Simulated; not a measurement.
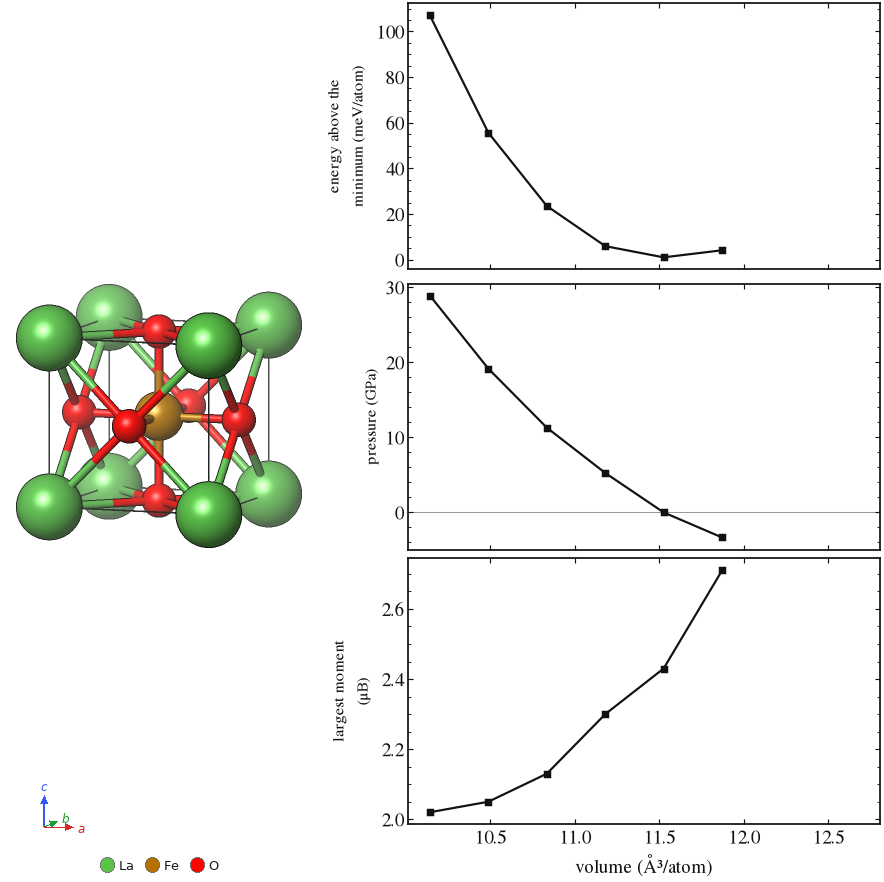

The picture above shows the energy above the minimum, pressure and largest moment against volume for LaFeO₃, space group Pm-3m (No. 221) (cell built by us, not taken from a database). The conventional cell is drawn beside the plot.

The given structure:
```
La Fe O
1.0
     3.86257    0.00000    0.00000
     0.00000    3.86257    0.00000
     0.00000    0.00000    3.86257
La Fe O
1 1 3
Cartesian
  0.0000 0.0000 0.0000
  1.9313 1.9313 1.9313
  1.9313 1.9313 0.0000
  0.0000 1.9313 1.9313
  1.9313 0.0000 1.9313
```

Computed with an electronic-structure code: third-order Birch-Murnaghan fit to density functional energies at scaled volumes of the given relaxed cell, shape and atoms relaxed at each volume; energies count from the fitted minimum; plane waves with PAW datasets, Γ-centred k mesh. Level: PBE, collinear spin. The state reached is ferromagnetic.

```
       setting     value
   wave cutoff    420 eV
        k mesh  10×10×10
   occupations  Gaussian
smearing width    0.1 eV
```

The points at volume 12.217 Å³/atom and 12.678 Å³/atom are left out of the plot. What values does the calculation give there?

```tsv
volume (Å³/atom)	energy above the minimum (meV/atom)	pressure (GPa)	largest moment (μB)
12.217	15.0	-7.20	2.83
12.678	42.7	-12.00	2.90
```

Note: another magnetic order may lie lower; poor fit.

Wall-clock times with 5 atoms in the input, where recorded: PBE single point (7 runs), 15 to 22 s each; PBE cell relaxation, 98 s. They ran on one thread of Arm Neoverse V2. Launch command: `dft run input.yaml --threads 1 --pin off --max-ram 2560MiB --backend cpu --events-out ev --progress --plain --runs-dir out`. This isn't a like-for-like benchmark. The hosts were shared with other jobs. The program was a development build.
